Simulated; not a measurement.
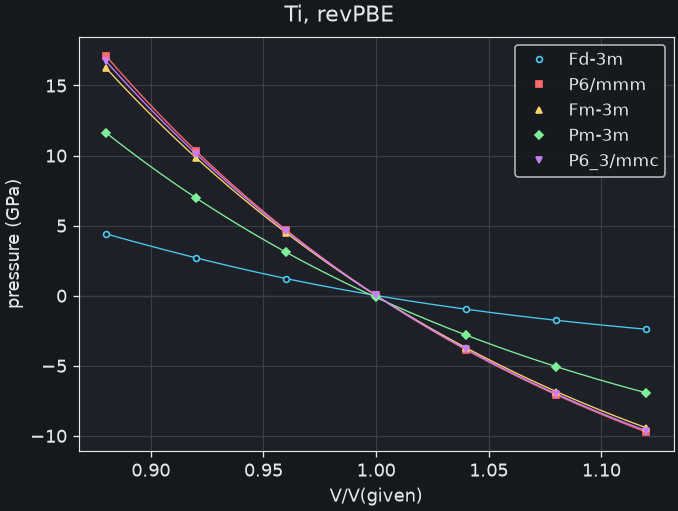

The plot gives the computed pressure against V/V(given), with one curve for each structure, for Ti.

Calculation: plane-wave DFT, scalar-relativistic PAW made under PBE with cores redone for the functional, no dispersion; the given relaxed cell is scaled uniformly, energy at zero smearing counts from the unscaled cell, pressure at the given Fermi-Dirac smearing is positive in compression. Level: revPBE, no spin polarisation.

- wave cutoff: 420 eV
- smearing width: 0.1 eV

Settings that differ: Fd-3m: k mesh 11×11×11; P6/mmm: k mesh 9×9×12; Fm-3m: k mesh 15×15×15; Pm-3m: k mesh 13×13×13; P6_3/mmc: k mesh 14×14×4; V(given) differs: Fd-3m 24.26 Å³/atom, P6/mmm 17.53 Å³/atom, Fm-3m 17.81 Å³/atom, Pm-3m 19.00 Å³/atom, P6_3/mmc 17.87 Å³/atom.

Question: Order the curves by fitted bulk modulus, smallest first.

Answer: Fd-3m 30, Pm-3m 76, Fm-3m 103, P6_3/mmc 106, P6/mmm 108 GPa.

Question: For Fd-3m: what does the pressure do across the range?

Answer: It falls from 4.41 GPa at V/V(given) 0.88 to −2.40 GPa at 1.12, and changes sign near 1.00.

Timing: 35 timed runs behind this (revPBE equation of state) took 0.51 to 4.9 s of wall time each (median 1 s), on 2 threads of Arm Neoverse V2 (where recorded). Some hosts were shared, so the times are rough. The program was a development build.
